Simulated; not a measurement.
# Run report: B$_{4}$CN$_{4}$O, geometry relaxation

B$_{4}$CN$_{4}$O (slab, 10 atoms in the cell), set up with DFT PBE+D3(BJ), scalar-relativistic, plane waves, PAW, PAW set soft_1.

The input holds or restrains some coordinates.

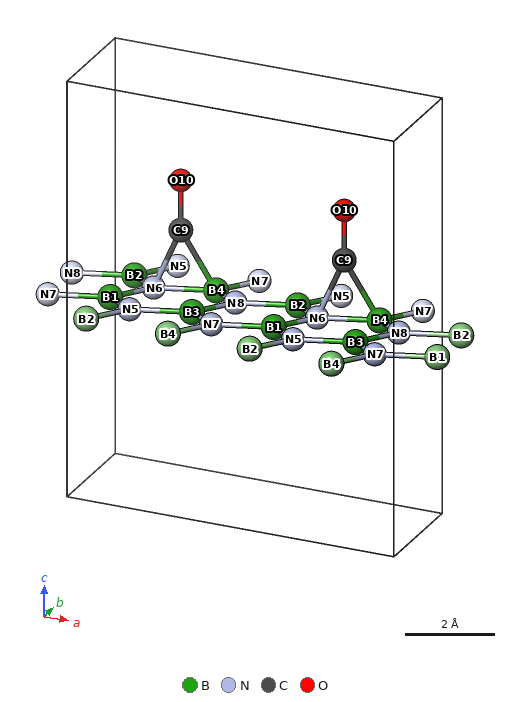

**Figure 1.** The starting structure (ball-and-stick view of the 2 × 1 repeat of the cell, with the vacuum cut short, seen slightly off an axis; neighbours outside the cell are drawn fainter; atoms are numbered from 1 in the order of the input).

Input file:
```yaml
crystal:
  lattice:
    - [5.016356561, -1.0e-10, 0.0]
    - [-2.5081782804, 4.3442922163, 0.0]
    - [0.0, 0.0, 16.65]
  atoms:
    - { symbol: B, position: [0.1666666667, 0.3333333333, 0.2402402402] }
    - { symbol: B, position: [0.1666666667, 0.8333333333, 0.2402402402] }
    - { symbol: B, position: [0.6666666667, 0.3333333333, 0.2402402402] }
    - { symbol: B, position: [0.6666666667, 0.8333333333, 0.2402402402] }
    - { symbol: "N", position: [0.3333333333, 0.1666666667, 0.2402402402] }
    - { symbol: "N", position: [0.3333333333, 0.6666666667, 0.2402402402] }
    - { symbol: "N", position: [0.8333333333, 0.1666666667, 0.2402402402] }
    - { symbol: "N", position: [0.8333333333, 0.6666666667, 0.2402402402] }
    - { symbol: C, position: [0.5, 0.6666666667, 0.3267267267] }
    - { symbol: O, position: [0.5, 0.6666666667, 0.3957957958] }
basis:
  ecutwfc: 420
kpoints:
  mp_grid: { grid: [6, 6, 1] }
hamiltonian:
  xc: pbe
  pseudopotentials: { kind: paw, paw: { folder: soft_1 } }
  dispersion: d3bj
scf:
  occupations: { method: gaussian, width: 0.05 }
output:
  forces: true
  eigenvalues: true
relax:
  adjacent_minimum: "off"
  f_tol: 0.025
  max_steps: 30
  constraints: [{ sites: [] }, { sites: [8, 9], fix: xy }]
efield:
  axis: 3
  dipole_correction: true
  ramp_width: 0.04
```

Run on 1 thread of Arm Neoverse V2, 24 GiB of memory available, shared host.

Launched with:
```bash
dft run input.yaml --threads 1 --pin off --max-ram 3072MiB --backend cpu --events-out ev --progress --plain --runs-dir out
```

Log:
```
Error: invalid value for `relax.constraints`: `sites: []` names no atom of the resolved cell
```

What the run reported:

| quantity | value |
| --- | --- |
| outcome | refused by the program |

What went wrong:

The program refused the input: “invalid value for `relax.constraints`: `sites: []` names no atom of the resolved cell”

The PBE+D3(BJ) relaxation behind this (10 atoms in its input) lasted 0.06 s of wall time on one thread of Arm Neoverse V2. The machine was shared, and the program was a development build.
